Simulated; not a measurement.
**Cr: density, localisation and related maps**

Input file:

```
crystal:
  lattice:
    - [2.8922324748, 0.0, 0.0]
    - [0.0, 2.8922324748, 0.0]
    - [0.0, 0.0, 2.8938322577]
  atoms:
    - { symbol: Cr, position: [0.0, 0.0, 0.0], spin: 1.295 }
    - { symbol: Cr, position: [0.5, 0.5, 0.5], spin: -1.295 }
hamiltonian:
  xc: revpbe
  pseudopotentials:
    kind: paw
    paw:
      Cr: "pseudopotentials/Cr.paw"
basis:
  ecutwfc: 420
  fft_grid_basis: typed
kpoints:
  mp_grid: { grid: [18, 18, 18], shift: [0, 0, 0] }
magnetization:
  spin_polarized: true
scf:
  occupations: { method: fermi_dirac, width: 0.05 }
output:
  write_density: true
  write_potential: true
  elf: true
  volumetric_format: npy
```

Below, planes, directions and counts refer to the cell of the magnetic structure (a = 2.89 Å, b = 2.89 Å, c = 2.89 Å, α = 90.00°, β = 90.00°, γ = 90.00°).

Space group Im-3m (the run itself found P4/mmm); set up as Cr, fcc; a generated structure, not necessarily the stable one; spin-polarised.

Computed with an electronic-structure code, DFT, revPBE, plane waves (420 eV) with PAW, scalar-relativistic.

In a PAW calculation such maps are meaningful between the atoms, not at the nuclei.

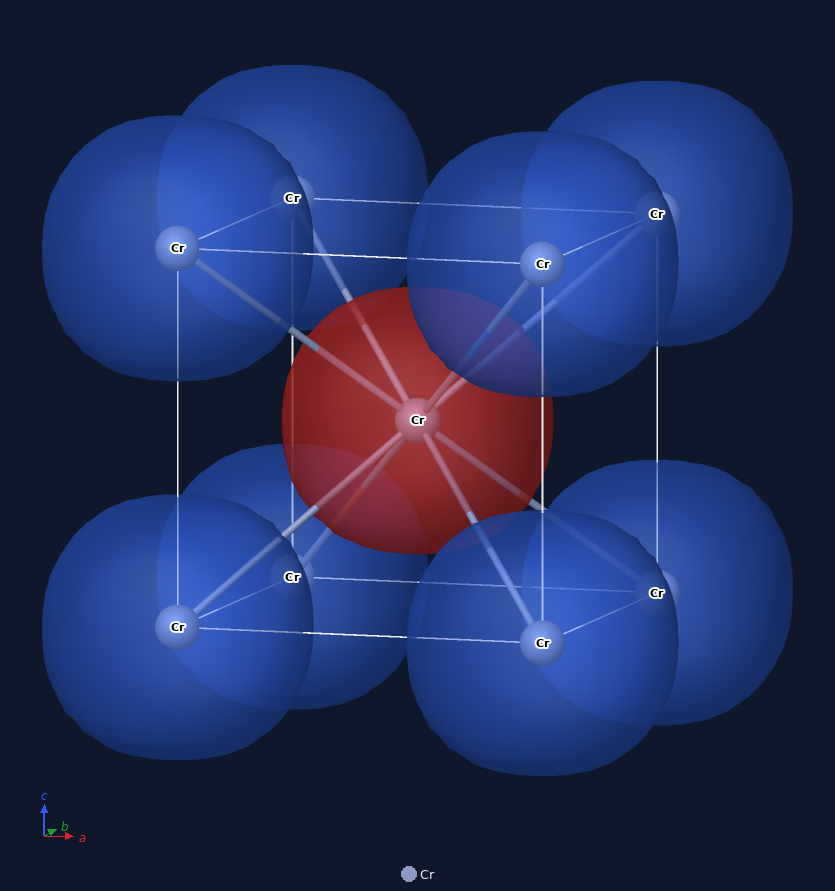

Figure 1. Isosurfaces of the spin density (up minus down) at +0.05 (blue) and −0.05 e/Å³ (red), seen slightly off an axis. Sticks mark near contacts.

Describe the spin distribution.

The largest spin moments sit on Cr: +1.3 μB and −1.3 μB in one cell of 2 atoms: antiferromagnetic in this solution, which needn't be the ground state, with every nearest magnetic neighbour opposed. The cell of the calculation (2 atoms) carries 0.0 μB of net spin moment.

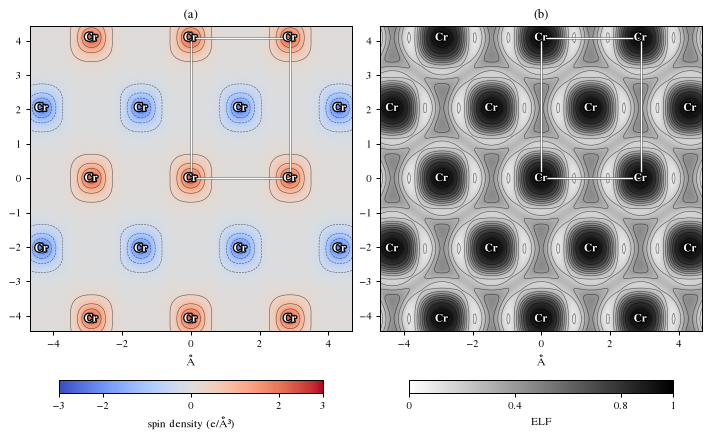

Figure 2. (a) spin density (up minus down); (b) ELF on the (101) plane of the cell of the magnetic structure.

What do the fields say about this system?

Atoms in the plane: Cr. Cr–Cr (2.51 Å): the ELF is about 0.30 at the midpoint (no shared electron pair shows on this line). The features right at Cr lie inside the PAW spheres, where the map follows smoothed inner orbitals and isn't to be read closely.

Metal or insulator at this level of theory?

It is metallic or semimetallic at this level of theory: no gap opens.

Timing: the run behind this (2 atoms in its input) took 16 s of wall time on 2 threads of Arm Neoverse V2. The host was shared, so the time is rough. The program was a development build.
